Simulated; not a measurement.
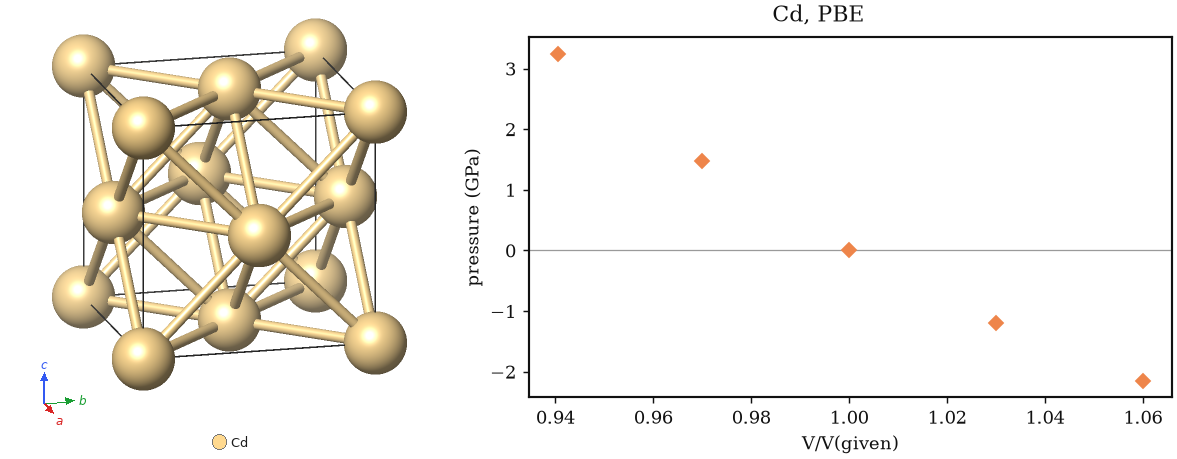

The picture above shows the pressure against V/V(given) for Cd, space group Fm-3m (No. 225). The conventional cell is drawn beside the plot.

Cell as given: a = 3.181 Å, b = 3.181 Å, c = 3.181 Å, α = 60.00°, β = 60.00°, γ = 60.00°; 1 atom.

Calculation: periodic Kohn-Sham DFT of a crystal at fixed atoms, scaled to the stated factor times the given cell; pressure positive in compression. Level: PBE.

method frozen-core PAW; relativity scalar; k mesh 14×14×14; occupations Fermi–Dirac; smearing width 0.03 eV; wave cutoff 420 eV; PAW set soft_2.

V(given) is 22.77 Å³/atom.

How does the pressure vary with V/V(given)?

Answer. It falls from 3.244 GPa at V/V(given) 0.941 to −2.153 GPa at 1.060, and changes sign near 1.000.

What does the calculation give for the volume at zero pressure from a fit of the pressures?

Answer. 22.8 Å³/atom.

Time and hardware: 5 timed runs behind this needed 2.1 to 4 s of wall time each (median 2.1 s), on one thread (processor not recorded). The program was a development build.
